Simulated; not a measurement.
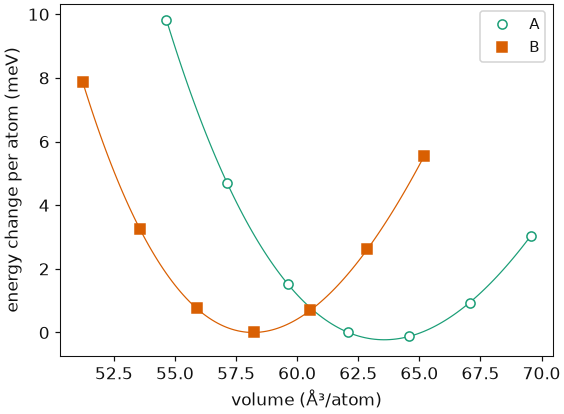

The figure compares two calculations of the energy against volume, each curve from its own zero. The first is for Na, space group Fd-3m (No. 227).

The cell holds 2 atoms.

Computed with an electronic-structure code: plane-wave DFT, scalar-relativistic PAW made under PBE with cores redone for the functional, no dispersion; the given relaxed cell is scaled uniformly, energy at zero smearing counts from the unscaled cell, pressure at the given Fermi-Dirac smearing is positive in compression. Level: BLYP, no spin polarisation.

```json
{"setting": "wave cutoff", "value": "420 eV"}
{"setting": "smearing width", "value": "0.1 eV"}
{"setting": "k mesh", "value": "8×8×8"}
```

In the second, the level changes from BLYP to revPBE, each curve being scaled from that level's own relaxed cell.

**Which of A and B is the second calculation, and what did the change do?**

B. The equilibrium volume falls from 63.56 to 58.19 Å³/atom (−8.4 %) and the bulk modulus rises from 2.10 to 2.50 GPa (+19 %).

V0 and the bulk modulus come from third-order Birch–Murnaghan fits.

Wall times with 2 atoms in the input: revPBE equation of state (7 runs), 0.8 to 1.3 s each on 2 threads of Arm Neoverse V2; BLYP equation of state (7 runs), 1.4 to 2.6 s each on 2 threads of Intel Xeon Platinum 8375C (Ice Lake). Each time covers all that its run computed. The hosts were shared with other jobs. The program was a development build.
